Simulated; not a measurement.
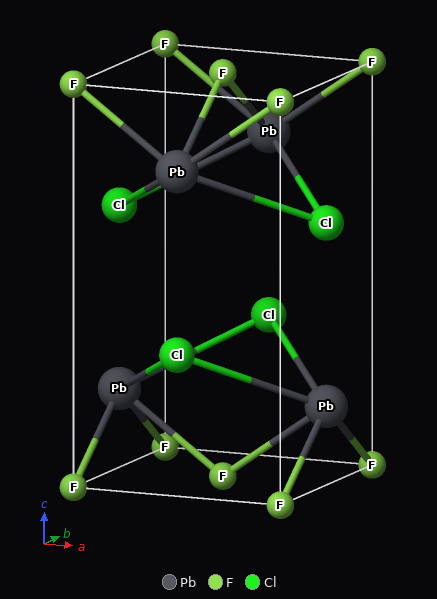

View slightly off an axis, drawn as a ball-and-stick model. The conventional unit cell is outlined; an atom on or near a face, edge or corner is repeated at each equivalent position. Cell: a = 4.11 Å, b = 4.11 Å, c = 7.47 Å, α = 90.00°, β = 90.00°, γ = 90.00°.

Where the cell comes from: a generated cell, made by putting these elements into a known structure type (the compound may or may not exist in this form). No relaxation was applied. It went into a calculation with the program.

### Describe the crystal.

Its composition is PbClF. Its lattice is primitive tetragonal, its space group P4/nmm (No. 129). Among the common structure types it is PbFCl type. Atoms per cell: 6 (2 Pb, 2 Cl, 2 F). Each Pb atom is coordinated by four F and four Cl (about 2.5 Å to F, 3.1 Å to Cl). Each F is bonded to four Pb in a tetrahedral arrangement at about 2.5 Å. The Cl atoms are each bonded to four Pb at about 3.1 Å. The contacts within bonding distance build PbClF layers parallel to (001).

The numbers come from DFT, PAW plane waves, r2SCAN, using E_cut = 500 eV, 6×6×4 k-mesh, Methfessel-Paxton smearing of 0.094 eV, no spin polarisation.

### How large a gap does the method give, if there is one?

An insulator at this level, with a gap of 3.74 eV on the k-mesh.

### How are the electrons shared out in a Bader analysis?

Pb +1.52 e; Cl -0.72 e; F -0.80 e.

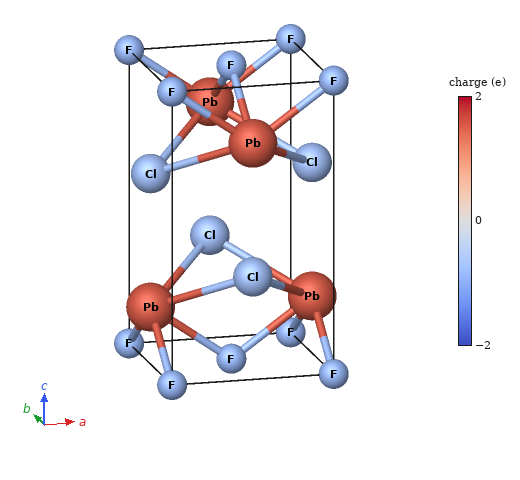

The atoms coloured by those charges. The run's cell of 6 atoms is drawn.

### Is this the optimised geometry for these settings?

No. The largest force is 0.44 eV/Å, on Pb. The pressure is -0.8 GPa, so the cell would contract.

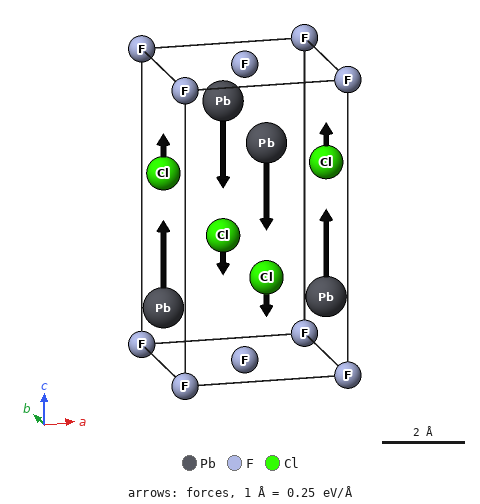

The forces as arrows. The run's cell of 6 atoms is drawn.

Timing: the run behind this (6 atoms in its input) took 46 s of wall time on one thread (processor not recorded). The program was a development build.
